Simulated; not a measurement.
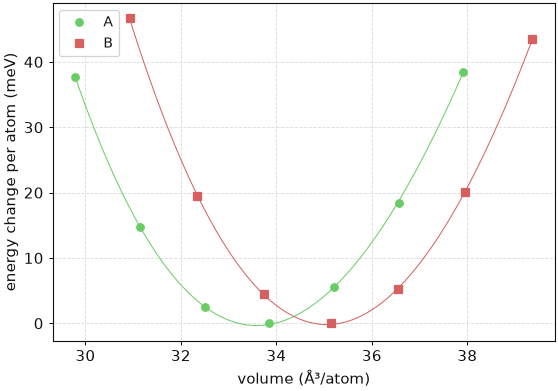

The figure compares two calculations of the energy against volume, each curve from its own zero. The first is for Hf, space group Fd-3m (No. 227).

The cell holds 2 atoms.

How it was computed, with an electronic-structure code: plane-wave DFT, scalar-relativistic PAW made under PBE with cores redone for the functional, no dispersion; the given relaxed cell is scaled uniformly, energy at zero smearing counts from the unscaled cell, pressure at the given Fermi-Dirac smearing is positive in compression. Level: r2SCAN, no spin polarisation.

- wave cutoff: 500 eV
- smearing width: 0.1 eV
- k mesh: 10×10×10

In the second, the level changes from r2SCAN to PBE, each curve being scaled from that level's own relaxed cell. The second calculation uses wave cutoff 420 eV and k mesh 9×9×9.

Q: Which of A and B is the second calculation, and what did the change do?

A: B. The equilibrium volume rises from 33.59 to 35.06 Å³/atom (+4.4 %) and the bulk modulus rises from 25.3 to 28.8 GPa (+14 %).

V0 and the bulk modulus come from third-order Birch–Murnaghan fits.

Wall times with 2 atoms in the input: PBE equation of state (7 runs), 5.5 to 6.9 s each; r2SCAN equation of state (7 runs), 16 to 28 s each. They ran on one thread of Intel Xeon Platinum 8259CL (Skylake/Cascade Lake). This isn't a like-for-like benchmark. The hosts were shared, and the program was a development build.
